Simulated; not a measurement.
GdCl$_{3}$

The calculation's input:

```
crystal:
  lattice:
    - [-3.6620873982, 6.3429214412, 0.0]
    - [-3.6620874032, -6.3429214383, 0.0]
    - [0.0, 0.0, 8.1260224751]
  atoms:
    - { symbol: Gd, position: [0.3333333333, 0.6666666667, 0.125], spin: 7.68 }
    - { symbol: Gd, position: [0.3333333333, 0.6666666667, 0.625], spin: 7.68 }
    - { symbol: Gd, position: [0.6666666667, 0.3333333333, 0.375], spin: 7.68 }
    - { symbol: Gd, position: [0.6666666667, 0.3333333333, 0.875], spin: 7.68 }
    - { symbol: Cl, position: [0.9125717574, 0.6101527271, 0.125] }
    - { symbol: Cl, position: [0.9125717574, 0.6101527271, 0.625] }
    - { symbol: Cl, position: [0.3898472729, 0.3024190303, 0.125] }
    - { symbol: Cl, position: [0.3898472729, 0.3024190303, 0.625] }
    - { symbol: Cl, position: [0.6975809697, 0.0874282426, 0.125] }
    - { symbol: Cl, position: [0.6975809697, 0.0874282426, 0.625] }
    - { symbol: Cl, position: [0.0874282426, 0.3898472729, 0.375] }
    - { symbol: Cl, position: [0.0874282426, 0.3898472729, 0.875] }
    - { symbol: Cl, position: [0.6101527271, 0.6975809697, 0.375] }
    - { symbol: Cl, position: [0.6101527271, 0.6975809697, 0.875] }
    - { symbol: Cl, position: [0.3024190303, 0.9125717574, 0.375] }
    - { symbol: Cl, position: [0.3024190303, 0.9125717574, 0.875] }
basis:
  ecutwfc: 420
  xc_grid: 2
kpoints:
  mp_grid: { grid: [2, 2, 2], shift: [0.0, 0.0, 0.0] }
hamiltonian:
  xc: pbesol
  hubbard: { sites: [{ species: Gd, l: f, u_eff: 6.0 }] }
scf:
  occupations: { method: gaussian, width: 0.02 }
  lower_state_search: "off"
output:
  forces: true
  stress: true
  eigenvalues: true
  populations: true
  hubbard: { sites: [{ species: Gd, l: f }] }
  write_density: true
  write_potential: true
  elf: true
  volumetric_format: npy
magnetization:
  spin_polarized: true
```

Command:

```sh
dft run input.yaml --threads 8 --pin off --max-ram 14336MiB --backend cpu --events-out ev --progress --plain --runs-dir out
```

Space group P6₃/m; a generated structure, not necessarily the stable one; Hubbard U of 6 eV on Gd f only; spin-polarised.

All numbers below come from DFT PBEsol+U, scalar-relativistic, plane waves, PAW.

The density is the valence pseudo-density of a PAW calculation; it isn't the true density close to the nuclei.

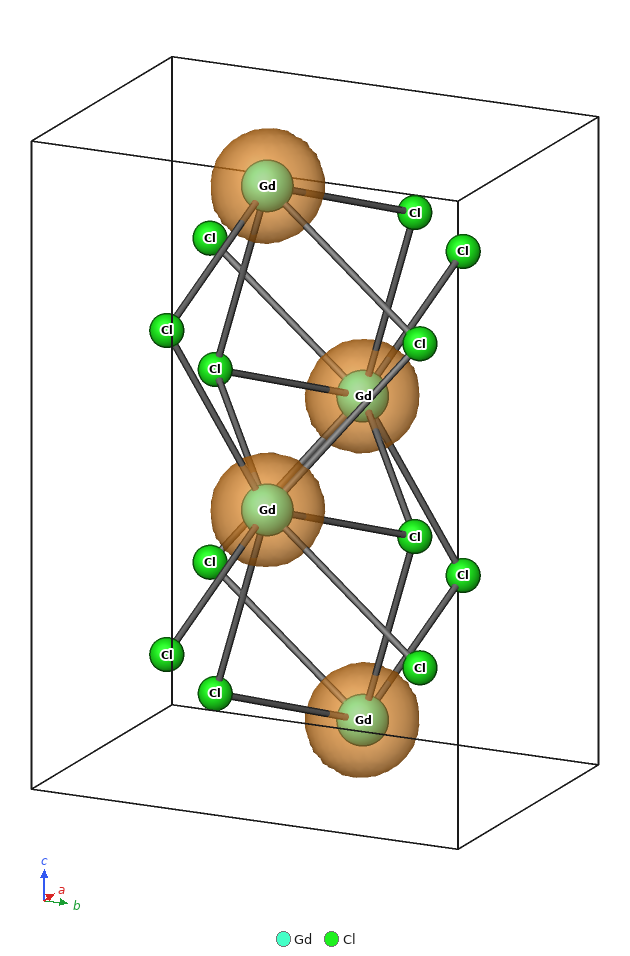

Figure 1. Isosurface of the magnetisation density (up minus down) at +1 e/Å³ (orange), seen at an oblique angle. Sticks mark near contacts.

Which atoms carry the moments, and with what signs?

The largest spin moments sit on Gd: +7.0 μB (×4) in one cell of 16 atoms: parallel moments (a ferromagnetic arrangement) in this solution. The cell of the calculation (16 atoms) carries 28.0 μB of net spin moment.

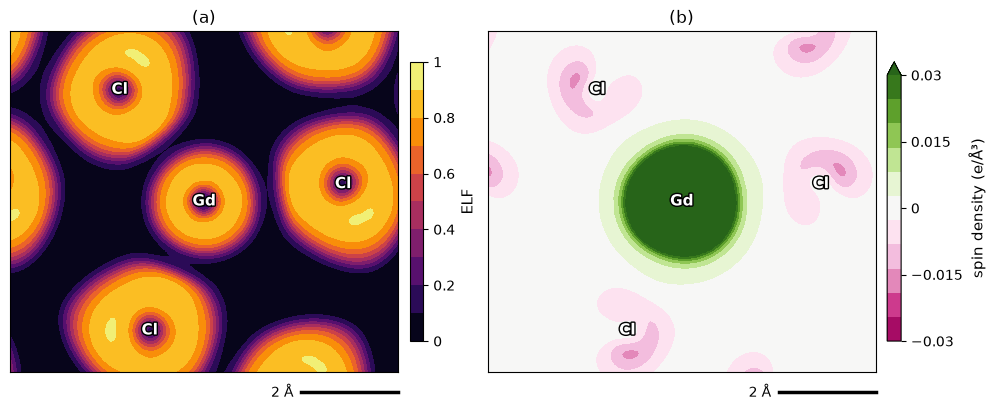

Figure 2. (a) electron localisation function; (b) spin density on the (001) plane of the calculation cell.

Read the bonding off the picture.

The section cuts through Gd and Cl sites.
Gd–Cl (2.90 Å): the ELF peaks at about 0.90 in the valence shell of Cl, 0.8 Å from its nucleus, and drops to about 0.10 between the two atoms: no shared electron pair shows on this line.
The features right at Gd lie inside the PAW spheres, where the map follows smoothed inner orbitals and isn't to be read closely.

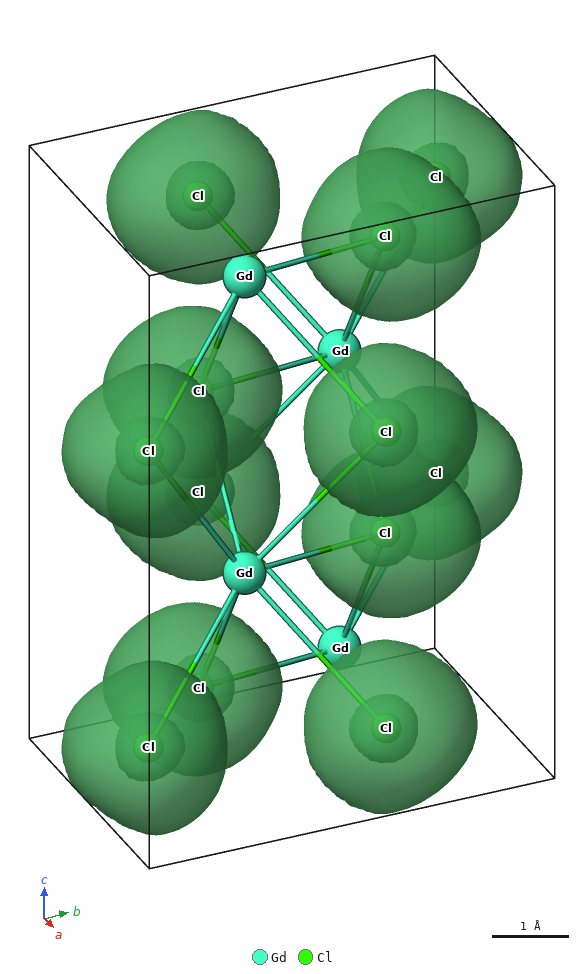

Figure 3. Isosurface of the electron localisation function at 0.75 (green), seen slightly off an axis. Only the valence region is drawn (cores and ρ < 0.01 e/Å³ removed). Sticks mark near contacts.

Describe the localisation domains.

The surface consists of twelve regions wrapped around Cl (the valence shell of each), counted in one cell of 16 atoms. Regions shared between cells count once.


Gd–Cl (2.80 Å): the ELF peaks at about 0.90 in the valence shell of Cl, 0.8 Å from its nucleus, and drops to about 0.15 between the two atoms: no shared electron pair shows on this line.

Does the calculation give a band gap?

It is gapped, with a Kohn–Sham gap of 3.9 eV at the computed k-points, an upper bound to the gap of this method.

Run time: the PBEsol+U single point behind this (16 atoms in its input) needed 8.1 s of wall time on 8 threads of Intel Xeon Platinum 8488C (Sapphire Rapids), with a peak memory of 1.7 GiB. The host was shared with other jobs. The program was a development build.
